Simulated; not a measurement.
System: Zn2SeS.

```xyz
8
Lattice="4.7167 0.0000 0.0000 -2.3584 4.0848 0.0000 0.0000 0.0000 7.9955" Properties=species:S:1:pos:R:3 pbc="T T T"
Zn    0.0000    2.7232    4.6562
Zn    2.3584    1.3616    0.6585
Zn    0.0000    2.7232    7.3370
Zn    2.3584    1.3616    3.3392
Se    0.0000    2.7232    1.9989
Se    2.3584    1.3616    5.9966
S     0.0000    0.0000    1.9989
S     0.0000    0.0000    5.9966
```

Space group P6₃/mmc; started from the Na2MgPb_194 prototype, which need not be the ambient phase.

Theory: DFT PBE, scalar-relativistic, plane waves, PAW.

**What can the converged valence pseudo-density and electron localisation function tell about the bonding?**

Zn–Se (2.66 Å): ρ at the midpoint is about 0.32 e/Å³; the ELF is about 0.50 at the midpoint.
Se–S (2.72 Å): the density is about 0.3 e/Å³ at the midpoint; the ELF peaks at about 0.80 in the valence shell of S, 0.8 Å from its nucleus, and drops to about 0.35 between the two atoms.
Zn–S (3.04 Å): the density is about 0.15 e/Å³ at the midpoint; the ELF peaks at about 0.85 in the valence shell of S, 0.8 Å from its nucleus, and drops to about 0.15 between the two atoms.
Zn–Se (3.04 Å): ρ is about 0.16 e/Å³ halfway; the ELF is about 0.25 at the midpoint.

**Metal or insulator at this level of theory?**

It has no gap at the Fermi level in this calculation.

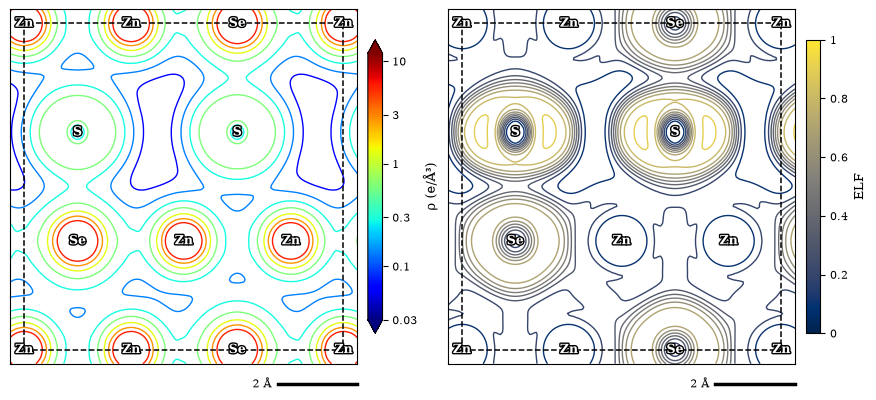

Computed valence pseudo-density and electron localisation function on the (110) plane of the conventional cell, in this order. 

In a PAW calculation such maps are meaningful between the atoms, not at the nuclei.

The PBE cell relaxation behind this (8 atoms in its input) took 3.4 min (wall time) on one thread of Intel Xeon Platinum 8259CL (Skylake/Cascade Lake), with a peak memory of 0.82 GiB. The command was `dft run input.yaml --threads 1 --pin off --max-ram 2560MiB --backend cpu --events-out ev --progress --plain --runs-dir out`. The host was shared, so the time is rough. The program was a development build.
